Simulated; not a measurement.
**Mg: single-point calculation**

Mg (Im-3m, 1 atom in the cell), computed with DFT, LDA, PAW with the program's default frozen-core files, scalar-relativistic, no spin polarisation.

Its volume is 0.84 times that of the source entry. It belongs to a series of runs on one base structure; here: volume scaled by 0.84, PAW files. Figures and captions count atoms from 1; the log counts them from 0 in places.

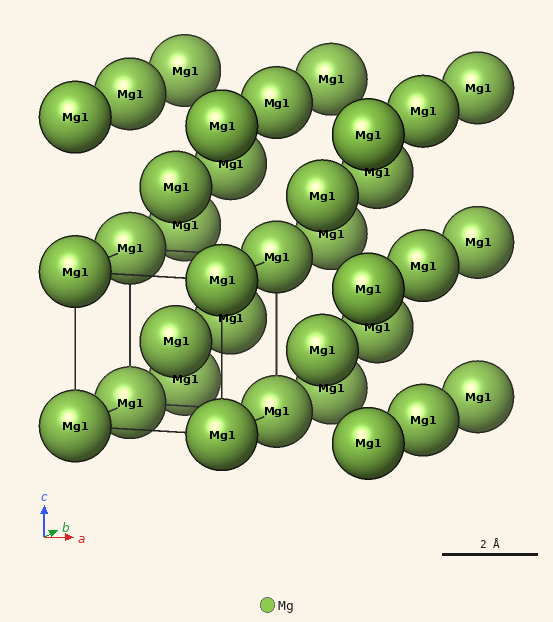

**Figure 1.** The input geometry (spheres-only view of the cell 2 times as large as that of the calculation, set on its symmetry axes, repeated 2 × 2 × 2, seen slightly off an axis; atoms are numbered from 1 in the order of the input). An atom can appear more than once, as a periodic image.

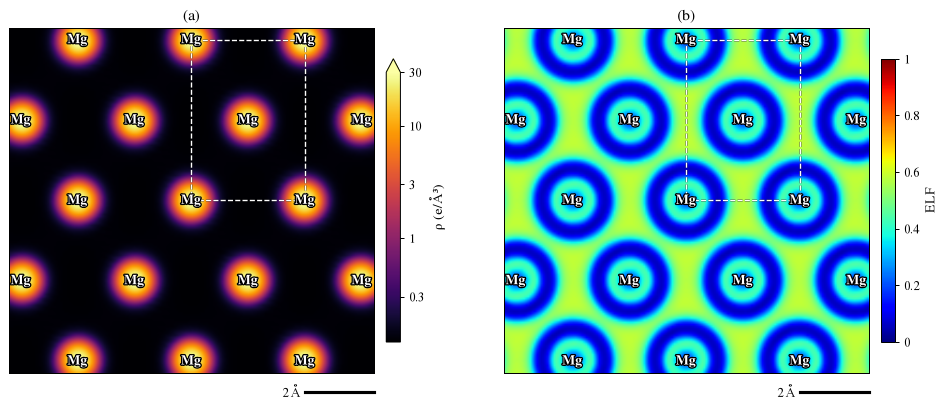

**Figure 2.** (a) valence pseudo-density; (b) ELF on the (101̄) plane of the conventional cell. The section cuts through Mg sites. Mg–Mg (2.87 Å): ρ is about 0.13 e/Å³ halfway; the ELF is about 0.50 at the midpoint, as expected for metallic bonding. Away from the nuclei the density in this plane falls to 0.12 e/Å³ at its lowest. The ELF has a maximum of about 0.60 in the space between the atoms. The plotted fields are those of the smooth pseudo-waves, so they aren't physical inside the PAW spheres.

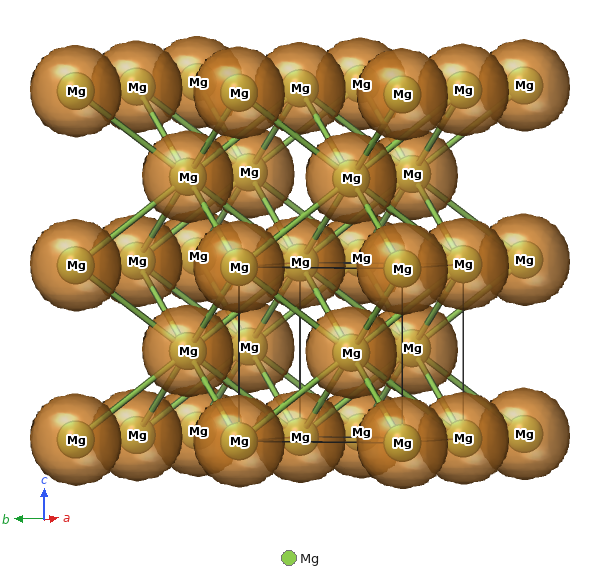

**Figure 3.** Isosurface of the valence pseudo-density at 0.2 e/Å³ (orange), seen at an oblique angle. Sticks mark near contacts. The outline is the cell set on symmetry axes. At this value the density breaks into separate islands; it holds about 80 % of the electrons treated as valence (semicore included). It is pinched off along the Mg–Mg (2.87 Å) contacts. On the grid the lowest density along these lines, outside the cores, is 0.13 e/Å³ (Mg–Mg, 2.87 Å).

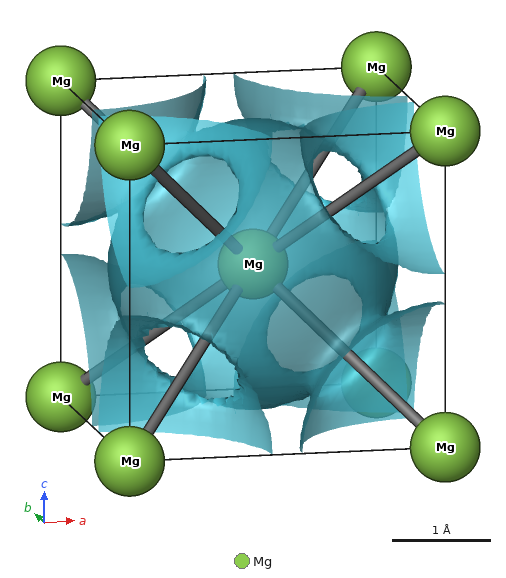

**Figure 4.** Isosurface of the electron localisation function at 0.55 (cyan), seen slightly off an axis. Only the valence region is drawn (cores and ρ < 0.01 e/Å³ removed). Sticks mark near contacts. The outline is the cell set on symmetry axes. The ELF exceeds this value in one network that runs through the whole crystal, counted in one cell of 2 atoms. Profiles from the grid: Mg–Mg (2.87 Å): the ELF is about 0.50 at the midpoint, which marks nearly free electrons, as in a simple metal.

The input and output of the run follow.

The input:
```yaml
crystal:
  lattice:
    - [-1.6548562488, 1.6548562488, 1.6548562488]
    - [1.6548562488, -1.6548562488, 1.6548562488]
    - [1.6548562488, 1.6548562488, -1.6548562488]
  atoms:
    - { symbol: Mg, position: [0.0, 0.0, 0.0] }
kpoints:
  mp_grid: { grid: [15, 15, 15] }
scf:
  occupations: { method: fermi_dirac, width: 0.08 }
hamiltonian:
  xc: lda
  pseudopotentials: { kind: paw }
output:
  forces: true
  stress: true
  eigenvalues: true
  populations: true
  write_density: true
  write_potential: true
  elf: true
  volumetric_format: npy
```

Launch command:
```bash
dft run input.yaml --threads 1 --pin off --max-ram 2048MiB --backend cpu --events-out ev --progress --plain --runs-dir out
```

Output:
```
Engine: dft, aarch64-unknown-linux-gnu
Pseudopotentials: kind: paw
Pseudopotential: Mg, paw, valence charge 10, recommended cutoff 420 eV (normal), Mg.paw
Functional definition: SPW92
  exchange = slater_x
  correlation = pw_c
Crystal: 1 atoms, lattice volume = 18.128 Å³
Basis set: ecut = 420 eV, 369 PW (Γ)
Bands: 9, of which v1, the nominal top of the filled ones, is band 5 counted from 1 (4 counted from 0)
Symmetry: 48 space group operations
Space group: Im-3m (ITA 229), of the structure as read, at distance tolerance 2.6e-5 Å
k-points: 120 of 3375
Non-local potential: Mg, projectors of the file, l = 0: 3, l = 1: 2, l = 2: 1
PAW form: soft (Blöchl's): semilocal exchange-correlation on the pseudo side does not see the compensation charge
PAW frozen core: Mg, regenerated for the run's functional, and the local potential with it (the file was generated under x = pbe(κ = 0.804, μ = 0.2195149727645171), c = pbe(β = 0.06672455060314922))
PAW one-centre angular grid: Mg, 110 points (default); XC on 64 Gauss nodes
Initial density: superposition of atomic densities (neutral atoms: chi_scale 0, normalization atom), corrected by the library's trained network
Initial wavefunctions: pseudopotential atomic-orbital guess
Functional: x = slater, c = lda
SCF iter   1: F=—  HF=-1901.494792 eV  |F-HF|=—  |Δ(HF+E_count)|=         —  Δρ=7.31e-3  dr2=3.03e-3  ethr=1.77e-3  ⟨swp⟩=5.5  Hψ=7612  notcnv=0
preconditioner: auto → none  [metal: Δε(μ)=0.047 eV  Ē_g=11.554 eV  σ=0.080 eV  W_gap=0.14  n_scr=0 (ndim 8)  ℏωp=12.3 eV  f_vac=0.000  D(μ)=0.30/eV (n_scr^D=0)]
SCF iter   2: F=—  HF=-1901.490436 eV  |F-HF|=—  |Δ(HF+E_count)|=   4.36e-3  Δρ=2.06e-3  dr2=2.90e-4  ethr=3.03e-5  ⟨swp⟩=2.0  Hψ=2871  notcnv=0
SCF iter   3: F=—  HF=-1901.490199 eV  |F-HF|=—  |Δ(HF+E_count)|=   2.38e-4  Δρ=2.81e-4  dr2=1.49e-5  ethr=2.90e-6  ⟨swp⟩=2.0  Hψ=1562  notcnv=0  defer=1
SCF iter   4: F=—  HF=-1901.490198 eV  |F-HF|=—  |Δ(HF+E_count)|=   3.94e-7  Δρ=3.97e-5  dr2=9.25e-8  ethr=1.49e-7  ⟨swp⟩=1.9  Hψ=1388  notcnv=0  defer=1
iter 5 did not close the SCF: its close was put off for the readings that it lacked (scf_convergence_deferred on its scf_iter line)
SCF iter   5: F=-1901.490198 eV  HF=-1901.490198 eV  |F-HF|=7.50e-12  |Δ(HF+E_count)|=   1.33e-7  Δρ=9.97e-7  dr2=5.23e-11  ethr=9.25e-10  ⟨swp⟩=2.0  Hψ=1676  notcnv=0  defer=1
SCF iter   6: F=-1901.490198 eV  HF=-1901.490198 eV  |F-HF|=1.82e-12  |Δ(HF+E_count)|=  3.55e-11  Δρ=1.35e-7  dr2=1.02e-12  ethr=1.00e-12  ⟨swp⟩=4.0  Hψ=4579  notcnv=0
SCF 1 converged in 6 iterations: F = -1901.490198 eV  dr2 = 1.02e-12
  greatest PAW one-centre occupation: 1.000 electrons in one spin orbital (limit 2), on the Mg atom at site 0 (counted from 0), in its partial waves of l = 1
SCF converged after 6 iterations
Free energy (F): -1901.490198 eV
Harris-Foulkes:  -1901.490198 eV  (|F-HF|=1.82e-12)
Internal energy: -1901.483699 eV  (E = F + TS)
E sigma→0 (E₀):  -1901.486949 eV
Entropy (-TS):   -0.006499 eV (-6.499 meV/atom)
Fermi energy:    7.606958 eV
--- Per-component energies (eV) ---
  E_band       = -335.434130
  E_kinetic    = 76.948382
  E_local      = -1523.732431  (includes V_loc(G=0)·N_el)
  E_nonlocal   = 96.689138
  E_hartree    = 540.170529
  E_xc         = -29.245637
  E_vxc        = -38.029260  (∫ρ·V_xc dr)
  E_paw        = -270.799150  (= ΣΔE_a)
  E_vpaw       = -27.651055  (= ΣTr[D̂ρ^β])
  E_aug_tail   = -0.000001  (compensation charges beyond the density's cutoff)
  E_ewald      = -791.665009
  E_core_change = 0.150479  (= ΣΔE_core)
  E_smearing   = -0.006499  (= −TS)
  E_closure    = -0.000000  (closes the sum)
  Σ components = -1901.490198   (vs F -1901.490198, Δ=0.00e0)
--- Forces (eV/Å), atoms counted from 1 ---
  atom   1  Mg     0.00000000     0.00000000     0.00000000
  max |Σ_I F_I| component: 4.52e-32 eV/Å
--- Stress (GPa, compression-positive) ---
        9.595817      -0.000000      -0.000000
       -0.000000       9.595817      -0.000000
       -0.000000      -0.000000       9.595817
  P = ⅓ Tr σ = 9.5958 GPa (95.958 kbar)
--- Band table (eV; the first three rows and the last of 120) ---
  k-point 0: bands = ["-67.4813", "-34.8655", "-34.8655", "-34.8655", "-0.3931", "22.1646", "22.1646", "22.1646", "24.5431"]
  k-point 1: bands = ["-67.4809", "-34.8691", "-34.8668", "-34.8655", "-0.2700", "20.9380", "21.5704", "21.8079", "23.6513"]
  k-point 2: bands = ["-67.4796", "-34.8793", "-34.8702", "-34.8655", "0.0979", "18.4386", "20.4712", "21.0917", "22.4873"]
  k-point 119: bands = ["-67.4627", "-34.9251", "-34.9245", "-34.9245", "10.5799", "11.7842", "12.2467", "12.2467", "13.2630"]
--- Löwdin populations: 1 site ---
  site symbol       q [e]
     0     Mg      9.4597
  spilling = 0.054031 (of n_electrons = 10.000000)
```

File populations.tsv:
```
# site	symbol	l	j	q
# orbitals = lowdin
# n_electrons = 10.000000
# spilling = 0.054031
0	Mg	0_2S	-	1.998846
0	Mg	0_3S	-	1.461039
0	Mg	1_2P	-	5.999803
```

File v_z.tsv:
```
# z_ang	v_es[eV]	v_tot[eV]
# format = dft-planar-average/11
# xc	lda
# density_cutoff_ev	1680
# datasets	Mg=:simpson_from_first_knot:soft:shift=-2528677
# lattice	-1.654856249	1.654856249	1.654856249
# lattice	1.654856249	-1.654856249	1.654856249
# lattice	1.654856249	1.654856249	-1.654856249
# sites	1
# site	12	0.000000000	0.000000000	0.000000000
0.000000	-6.239102e0	-1.632727e1
0.143315	-5.678616e0	-1.570917e1
0.286630	-4.104945e0	-1.396809e1
0.429944	-1.828858e0	-1.143215e1
0.573259	6.961029e-1	-8.588600e0
0.716574	3.006849e0	-5.952179e0
0.859889	4.799599e0	-3.883708e0
1.003203	6.021439e0	-2.474412e0
1.146518	6.796871e0	-1.600433e0
1.289833	7.247688e0	-1.110623e0
1.433148	7.400737e0	-9.482349e-1
1.576462	7.247688e0	-1.110623e0
1.719777	6.796871e0	-1.600433e0
1.863092	6.021439e0	-2.474412e0
2.006407	4.799599e0	-3.883708e0
2.149721	3.006849e0	-5.952179e0
2.293036	6.961029e-1	-8.588600e0
2.436351	-1.828858e0	-1.143215e1
2.579666	-4.104945e0	-1.396809e1
2.722980	-5.678616e0	-1.570917e1
```

Key numbers:

```tsv
quantity	value
outcome	converged
space group (tolerance 0.01 Å)	Im-3m (229)
electrons treated	10
free energy	−1901.4902 eV
Fermi energy	7.607 eV
pressure	9.60 GPa
largest force (length of the vector)	under 0.001 eV/Å
hardware	1 thread of Arm Neoverse V1, 112 GiB of memory available, shared host
wall time	1.7 s
peak memory	0.26 GiB
```

Notes:

The cell is under a pressure of 9.6 GPa at this level, so it is not at its volume of zero pressure.
